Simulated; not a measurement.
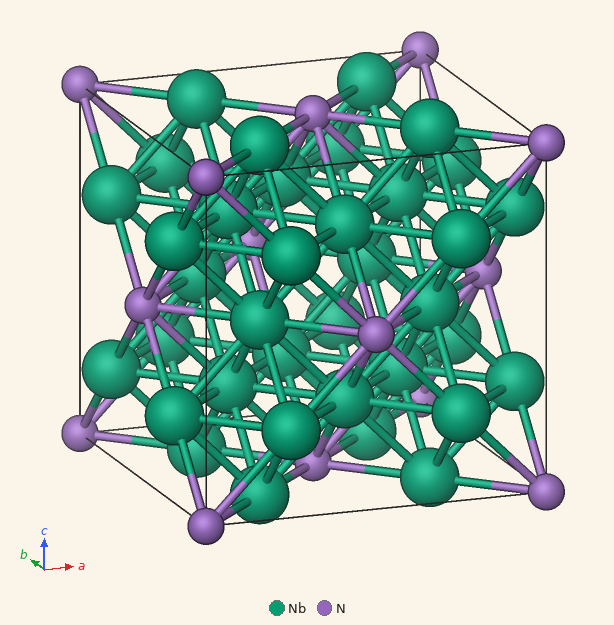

View slightly off an axis, drawn as a ball-and-stick model. The conventional unit cell is outlined; an atom on or near a face, edge or corner is repeated at each equivalent position. Cell: a = 7.86 Å, b = 7.86 Å, c = 7.86 Å, α = 90.00°, β = 90.00°, γ = 90.00°.

The model was built from a random cell made by a generator, so it need not be a real form of the compound. Earlier steps of the study, as a rule a relaxation of our own, may have changed the cell and positions, so they can lie some per cent off the listed ones. It was run through an electronic-structure code as a DFT input.

What structure is drawn here?

The material is Nb$_{6}$N. It takes space group Fm-3m (No. 225) on a face-centred cubic lattice. With Z = 4, the cell contains 24 Nb, 4 N. The neighbours of Nb are eight Nb and two N (about 2.8 Å to Nb, 2.8 Å to N). N is linked to twelve Nb in a cuboctahedral arrangement at about 2.8 Å. The bonds build a three-dimensional framework.

All computed values are from DFT PBE, scalar-relativistic, plane waves, PAW. Settings: 420 eV cutoff, k-points about 0.17 Å⁻¹ apart, Gaussian smearing of 0.1 eV, no spin polarisation.

Is the electronic structure metallic or gapped?

No gap: in this calculation bands cross the Fermi level.

What does a Bader analysis give?

Nb +0.22 e; N -1.31 e.

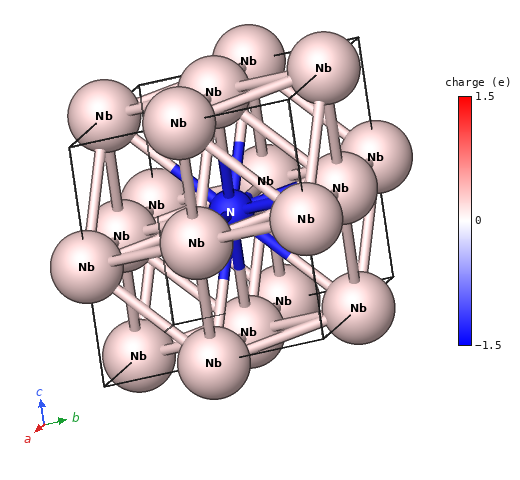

The atoms coloured by those charges. The run's cell of 7 atoms is drawn, so axes and origin can differ from the first picture.

Can this geometry be taken as optimised?

Yes. All forces vanish to within 0.01 eV/Å. The pressure is 0.0 GPa, close to zero.

Time and hardware: the PBE single point behind this (7 atoms in its input) took 54 s on one thread of Intel Xeon at 2.7 GHz, with a peak memory of 0.62 GiB. Launch command: `dft run input.yaml --threads 1 --pin off --max-ram 2560MiB --backend cpu --events-out ev --progress --plain --runs-dir out`. The host was shared, and the program was a development build.
